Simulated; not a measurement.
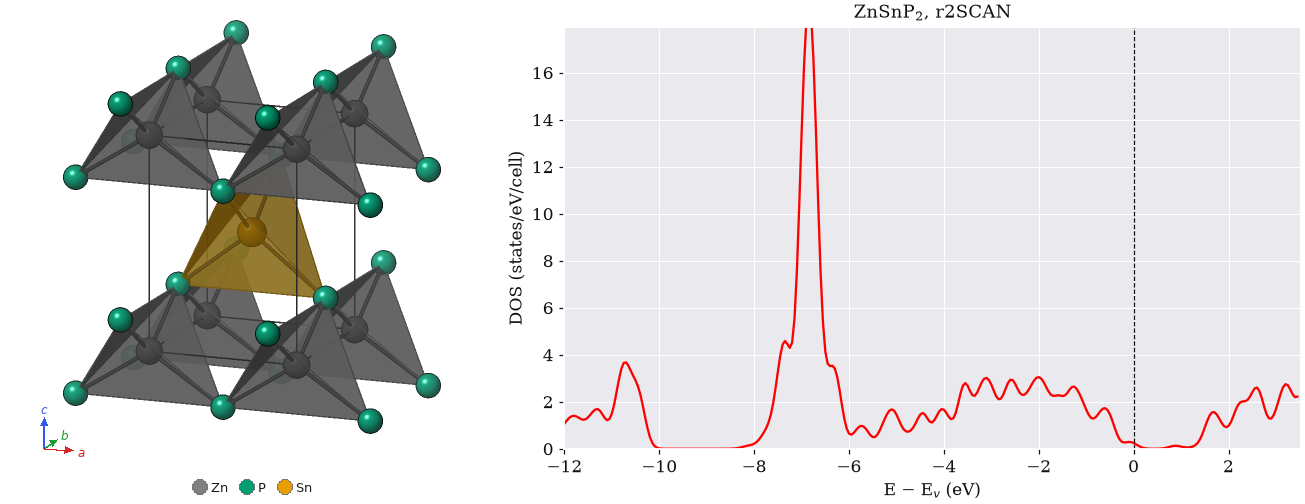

Density of states, beside the structure. Energies are counted from the top of the valence band. The curve is built from the levels of the k mesh with Gaussians 0.3 eV wide, which also blur the band edges.

This input was run:

```
crystal:
  lattice:
    - [4.0052231823, 0.0, 0.0]
    - [0.0, 4.0052231823, 0.0]
    - [0.0, 0.0, 5.6299678881]
  atoms:
    - { symbol: Zn, position: [0.0, 0.0, 0.0] }
    - { symbol: P, position: [0.0, 0.5, 0.2269205951] }
    - { symbol: Sn, position: [0.5, 0.5, 0.5] }
    - { symbol: P, position: [0.5, 0.0, 0.7730794049] }
kpoints:
  mp_grid: { grid: [6, 6, 4] }
  band_path:
    path:
      - [0.0, 0.0, 0.0]
      - [0.0, 0.5, 0.0]
      - [0.5, 0.5, 0.0]
      - [0.0, 0.0, 0.5]
      - [0.0, 0.5, 0.5]
      - [0.5, 0.5, 0.5]
    npoints: 1
hamiltonian:
  xc: r2scan
scf:
  occupations: { method: fixed }
  n_extra_bands: 5
output:
  forces: true
  stress: true
  eigenvalues: true
  write_density: true
  write_potential: true
  elf: true
  volumetric_format: npy
```

Command:
```bash
dft run input.yaml --threads 2 --pin off --max-ram 2211MiB --backend cpu --events-out ev --progress --plain --runs-dir out
```

### Is there a gap at the Fermi level, and how wide?

There is a gap; over the k points computed it is 0.86 eV (indirect; the smallest direct gap is 0.93 eV).

### How wide is the upper valence band?

The upper group of valence states starts about 8.2 eV under the valence-band top, with a gap beneath it; it holds about 22 electrons a cell.

The r2SCAN single point behind this (4 atoms in its input) took 20 s on 2 threads of Arm Neoverse N1, with a peak memory of 0.55 GiB. The host was shared with other jobs. The program was a development build.
